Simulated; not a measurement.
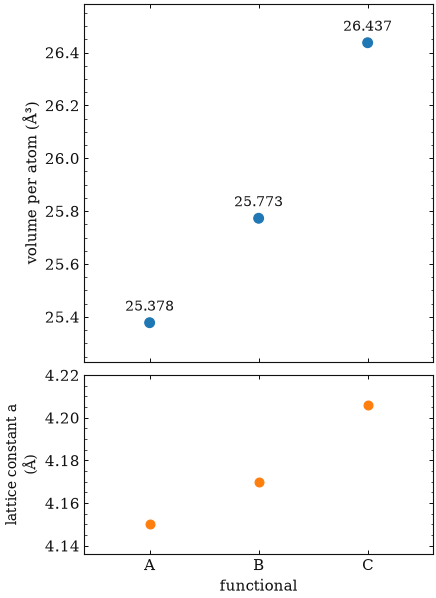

The figure shows the volume per atom by functional, with the lattice constant a below, for InP. The labels are replaced by letters. In alphabetical order the cases are: PBE; PBEsol; r2SCAN.

How it was computed, with an electronic-structure code: relaxed lattice of one prototype by several density functionals, zero stress, symmetry kept, spin-unpolarised plane waves.

```
            setting     value
          prototype  wurtzite
      atoms in cell         4
periodic directions         3
```

**Which letter stands for which functional?**

A: PBEsol (25.4 Å³); B: r2SCAN (25.8 Å³); C: PBE (26.4 Å³).

Run times: 3 timed runs behind this (inputs of 4 atoms) needed 9.4 to 28 s of wall time each, on 2 threads of Arm Neoverse V1. The hosts were shared, and the program was a development build.
